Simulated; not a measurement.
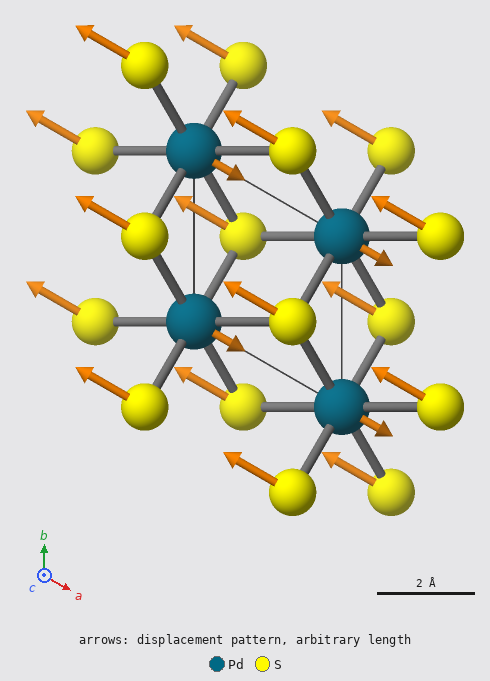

Phonons of a free-standing layer of PdS₂ (a generated structure), at the zone centre. The optical levels lie at 264 (×2), 297, 309 (×2), 329 cm⁻¹. One mode is drawn. The orange arrows are the displacements of the atoms (eigenvector over the root of the mass), of arbitrary overall length and sign. Style: ball-and-stick. Shown: the cell of the calculation, outlined in the plane, without the vacuum, along the c axis.

Level of theory: DFT PBE, scalar-relativistic, plane waves, PAW. Set-up: plane-wave cutoff 420 eV; k-point mesh 12 × 12 × 1; occupations fixed; no spin polarisation.

Frequencies are those without the non-analytic (LO–TO) term.

### To which level does it belong?

The level at 309 cm⁻¹. This is the E_u mode (doubly degenerate; one member of the set is drawn), optical level 3 of 4, counted from below, infrared-active by symmetry. The S sublattice moves against the Pd sublattice, along a of the drawn cell; the kinetic energy is shared as S 62 %, Pd 38 %.

Time and hardware: the PBE phonon run behind this took 2.7 min on one thread of Intel Xeon Platinum 8488C (Sapphire Rapids), with a peak memory of 1.2 GiB. The host was shared with other jobs. The program was a development build.
